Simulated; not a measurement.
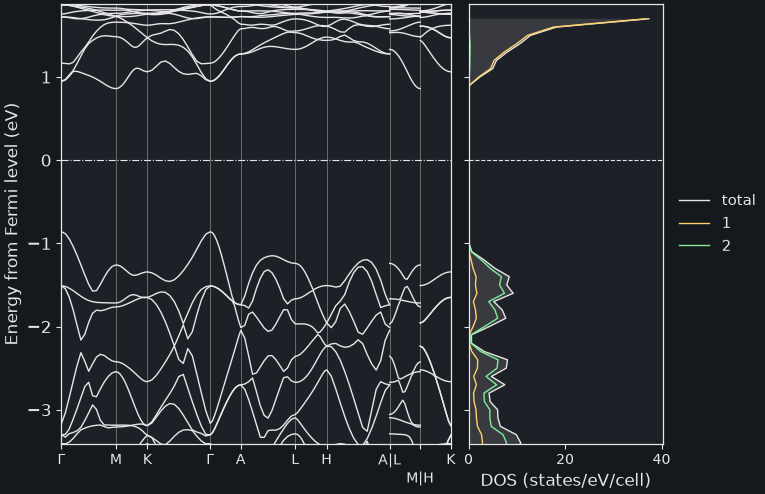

Band structure and density of states. Energies are counted from the Fermi level. The partial curves are projected on Löwdin-orthogonalised atomic shells.

Structure: La$_{2}$Se$_{3}$, space group P-3m1 (No. 164), 5 atoms in the cell; a = 4.85 Å, b = 4.85 Å, c = 7.48 Å, α = 90.00°, β = 90.00°, γ = 120.00°.

DFT PBEsol, scalar-relativistic, plane waves, PAW, no spin polarisation, 6×6×4 k mesh, 420 eV cutoff.

Assign each number in the legend. The candidates: La, Se.

Answer. 1 is La; 2 is Se.

Read off the fundamental gap and say whether it is direct.

Answer. The bands leave a gap. The gap along this path is 1.72 eV and indirect, from the valence-band top at Γ to the conduction-band bottom at M; the smallest direct gap is 1.81 eV, at Γ.

The structure is an invented one, so it need not be a known or stable phase.

Cost: the PBEsol single point behind this (5 atoms in its input) took 65 s of wall time on one thread of Arm Neoverse V2, with a peak memory of 0.7 GiB. The host was shared with other jobs. The program was a development build.
